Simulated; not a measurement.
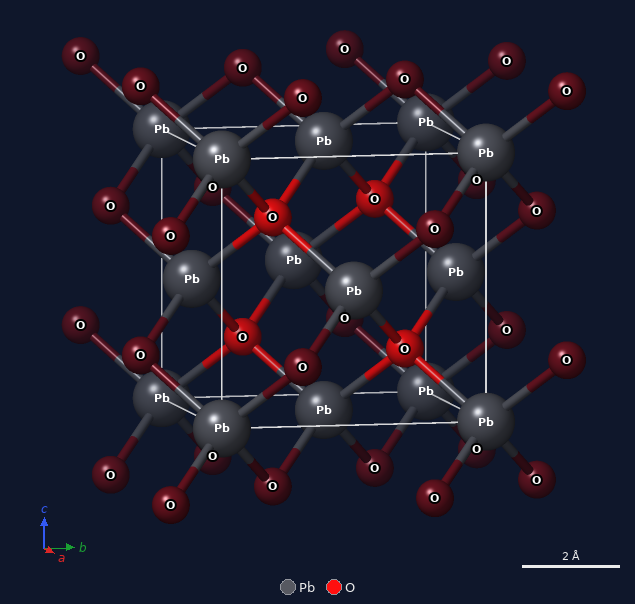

We look at a ball-and-stick model of the crystal slightly off an axis. The parallelepiped is the drawn cell (a repeat of the simulation cell). Every bond is drawn to its end, so some atoms lie outside the box, in fainter colours.

PbO, a = 5.618 Å, b = 5.598 Å, c = 5.598 Å, α = 90.00°, β = 90.00°, γ = 90.00°. Strictly the space group is I-4m2 (No. 119, within 0.01 Å). It is a distorted form of a face-centred cubic structure, space group F-43m (No. 216) within 0.25 Å: zinc blende (sphalerite type). The initial geometry was a structure type filled with these elements by a generator (whether the compound takes this form wasn't checked). The cell was then strained or its atoms displaced on purpose. It was the input of a calculation with the program.

This one geometry was computed with an electronic-structure code (DFT, plane waves, PAW) at three levels of theory: r2SCAN, PBE and HSE06. It was relaxed with r2SCAN and then strained.

### Which level gives the highest pressure at this volume, and what does that say about its equilibrium volume?

Highest: PBE (2.1 GPa), which points to the largest equilibrium volume. Lowest, with the smallest volume: r2SCAN (-0.3 GPa) and HSE06 (0.1 GPa). Levels within 0.5 GPa of each other can't be told apart.

### How does the band gap change with the level of theory?

PBE: a gap of 0.44 eV, indirect; r2SCAN: a gap of 0.62 eV, indirect; HSE06: a gap of 1.06 eV, indirect.

### Collect the results in a table.

| level | cutoff (eV) | k-mesh of the run's cell | gap (eV) | pressure (GPa) |
| --- | --- | --- | --- | --- |
| r2SCAN | 500 | 8×8×8 | 0.62 | -0.3 |
| PBE | 420 | 8×8×8 | 0.44 | 2.1 |
| HSE06 | 420 | 6×6×6 | 1.06 | 0.1 |

Gaps are taken on the k-mesh, the band path or extra points of each run.

Wall times with 2 atoms in the input: PBE single point, 1.1 s; r2SCAN single point, 2.5 s; HSE06 single point, 28 s. They ran on 4 threads (processor not recorded). The times give a sense of scale, and aren't a controlled comparison. The program was a development build.
